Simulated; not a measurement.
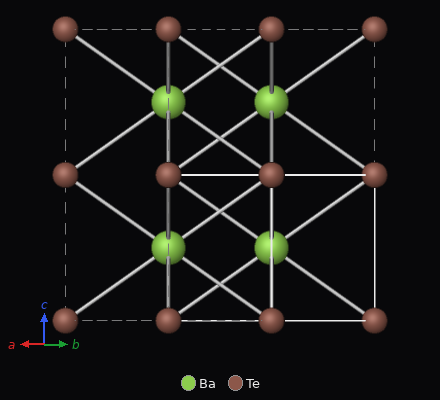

The structure, seen along [110]; the drawing may span several cells.

Given this structure, the end point of a relaxation at fixed volume with the program, DFT PBEsol, scalar-relativistic, plane waves, PAW; the starting structure was generated, so it need not be a known form of this composition, written in its standard cell:

```xyz
2
Lattice="4.1885 0.0000 0.0000 0.0000 4.1885 0.0000 0.0000 0.0000 4.1885" Properties=species:S:1:pos:R:3 pbc="T T T"
Ba    2.0942    2.0942    2.0942
Te    0.0000    0.0000    0.0000
```

### Predict the [110] zone-axis pattern (300 kV, kinematic, B = 0.8 Å²).

The spots form a rectangular net whose two shortest vectors correspond to d = 4.19 Å and 2.96 Å, 90.0° apart. They are 0 0 1 (weak) and 1 -1 0. The pattern has symmetry 2mm. Reflections such as 1 -1 -1, 1 -1 1, 0 0 3 are allowed by the space group alone, but for these atoms absent or too weak to see.

Strongest reflections with d > 1.16 Å, one of each family (|F|² from tabulated Gaussian fits of the electron scattering factors, times a small damping for the curvature of the Ewald sphere):

```tsv
hkl	d (Å)	I (strongest = 100)
1 -1 0	2.962	100
0 0 2	2.094	53
1 -1 2	1.710	34
2 -2 0	1.481	24
2 -2 2	1.209	13
0 0 1	4.188	1
```

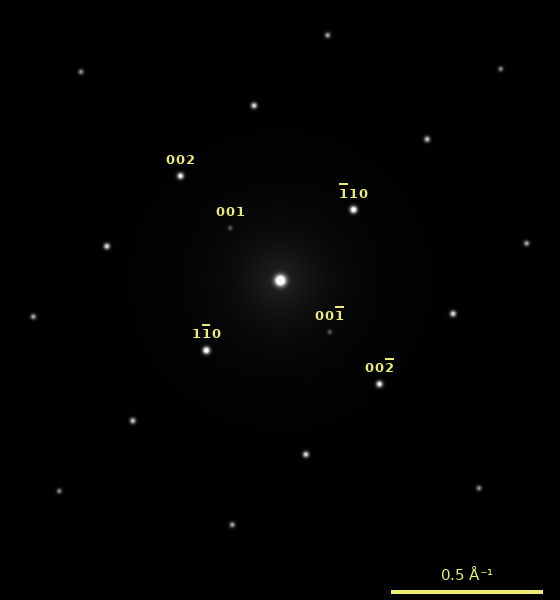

Calculated pattern, seen from the source side with [110] pointing towards the source.

Time and hardware: the PBEsol fixed-volume relaxation behind this (4 atoms in its input) needed 10 s on 4 threads (processor not recorded). The program was a development build.
